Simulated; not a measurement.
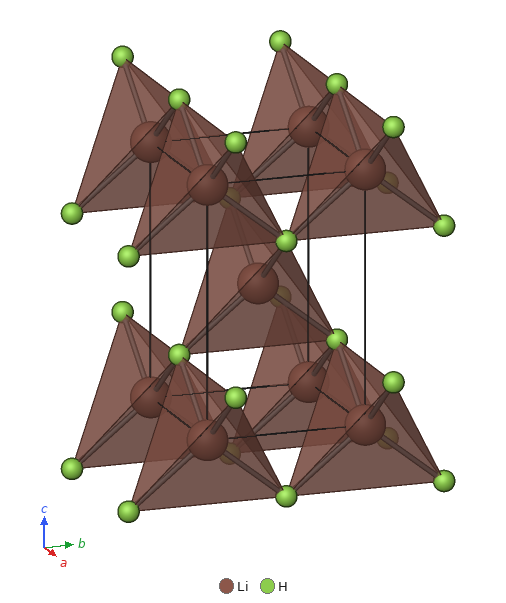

Polyhedral representation of a periodic structure, projected slightly off an axis. Lines trace the edges of the conventional unit cell. Some neighbours outside the box are added.

LiH, space group I-4m2 (No. 119), a = 2.857 Å, b = 2.857 Å, c = 4.523 Å, α = 90.00°, β = 90.00°, γ = 90.00°. It goes back to a structure type filled with these elements by a generator (whether the compound takes this form wasn't checked). The cell was then strained or its atoms displaced on purpose. The program was used for an electronic-structure calculation on it.

This one geometry was computed with an electronic-structure code (DFT, plane waves, PAW) at three levels of theory: PBE, r2SCAN and HSE06. It was relaxed with r2SCAN and then strained.

**How does the band gap change with the level of theory?**

PBE: a gap of 4.04 eV, indirect; r2SCAN: a gap of 4.56 eV, indirect; HSE06: a gap of 5.08 eV, indirect.

**Collect the results in a table.**

| level | cutoff (eV) | k-mesh of the run's cell | gap (eV) | pressure (GPa) |
| --- | --- | --- | --- | --- |
| PBE | 420 | 10×10×10 | 4.04 | 1.8 |
| r2SCAN | 500 | 10×10×10 | 4.56 | 1.9 |
| HSE06 | 420 | 8×8×8 | 5.08 | 1.5 |

Gaps are taken on the k-mesh, the band path or extra points of each run.

Wall times with 2 atoms in the input: PBE single point, 2.4 s; r2SCAN single point, 4.1 s; HSE06 single point, 42 s. They ran on 4 threads (processor not recorded). Launch command: `dft run input.yaml --threads 4 --pin off --max-ram 3686MiB --backend cpu --events-out ev --progress --plain --runs-dir out`. This isn't a like-for-like benchmark. The program was a development build.
